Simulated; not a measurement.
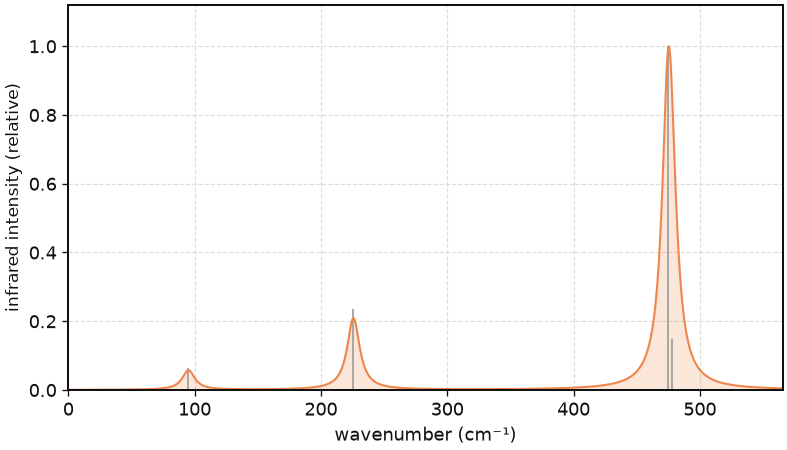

Plotted: infrared spectrum of the zone-centre phonons. Lines are broadened by Lorentzians of 12 cm⁻¹ full width; the spectrum is scaled to its strongest line. These are zero-field (TO) frequencies; inactive modes don't show.

Method: infrared-active and silent optical phonons at the zone centre of an insulator with atoms at rest in the given cell, intensity summed over the level, zero macroscopic field, imaginary frequencies are negative; PAW. Level: PBE, no spin polarisation.

Q: For which of these solids was it computed?
A. CdS, I-43m (No. 217), 33.0 Å³/atom
B. Si, P6_3/mmc (No. 194), 20.4 Å³/atom
C. NaCl, I4_1md (No. 109), 23.4 Å³/atom

A: B, Si: strongest line at 475.1, highest clear line at 478.1 cm⁻¹. The others give: CdS, strongest line at 208.1, highest clear line at 303.1 cm⁻¹; NaCl, strongest line at 139.5, highest clear line at 139.5 cm⁻¹.

For CdS, limits of the calculation: response not fully shown to be converged on the k mesh.

For Si, limits of the calculation: a crossing between the sampled k points may be missed.

Timing: 3 timed runs behind this (PBE phonon) took 19 to 26 min of wall time each, on one thread of Arm Neoverse V1 or Arm Neoverse V2. Launch command: `dft run input.yaml --threads 1 --pin off --max-ram 2560MiB --backend cpu --events-out ev --progress --plain --runs-dir out`. The hosts were shared, so the times are rough. The program was a development build.
